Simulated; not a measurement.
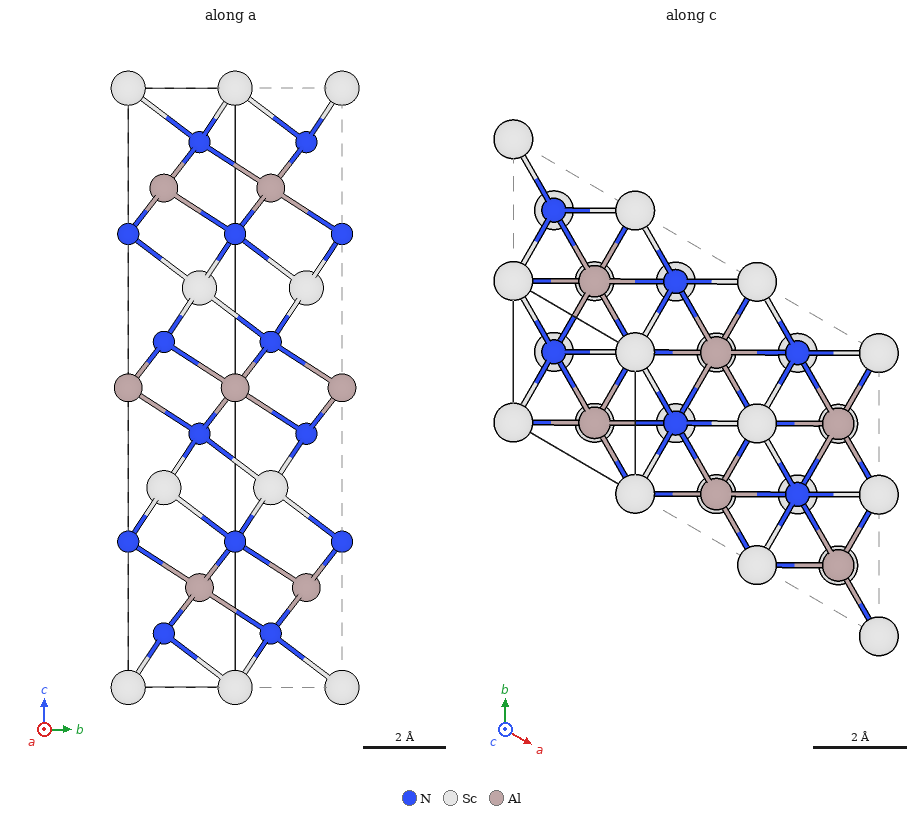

This ball-and-stick model is shown along the a axis and along the c axis. Solid lines give the drawn cell (a repeat of the simulation cell), repeated here 3×2×1 times.

ScAlN2, a = 3.04 Å, b = 3.05 Å, c = 14.75 Å, α = 90.00°, β = 90.00°, γ = 120.33°.

Method used: DFT, PBE, plane waves, PAW. It ran with plane waves to 420 eV, k-points about 0.24 Å⁻¹ apart, Fermi-Dirac smearing of 0.02 eV, no spin polarisation.

What is the band gap, if any?

A semiconductor at this level, with a gap of 0.75 eV, indirect; the smallest direct gap is 2.55 eV.

Give the pressure and its sign.

The computed pressure is 3.7 GPa (compressed: it would expand).

The model was built from a structure type filled with these elements by a generator (whether the compound takes this form wasn't checked). The cell was then strained or its atoms displaced on purpose. It was run through an electronic-structure code as a DFT input.

Timing: the PBE single point behind this (4 atoms in its input) took 6 s (wall time) on 4 threads (processor not recorded). The program was a development build.
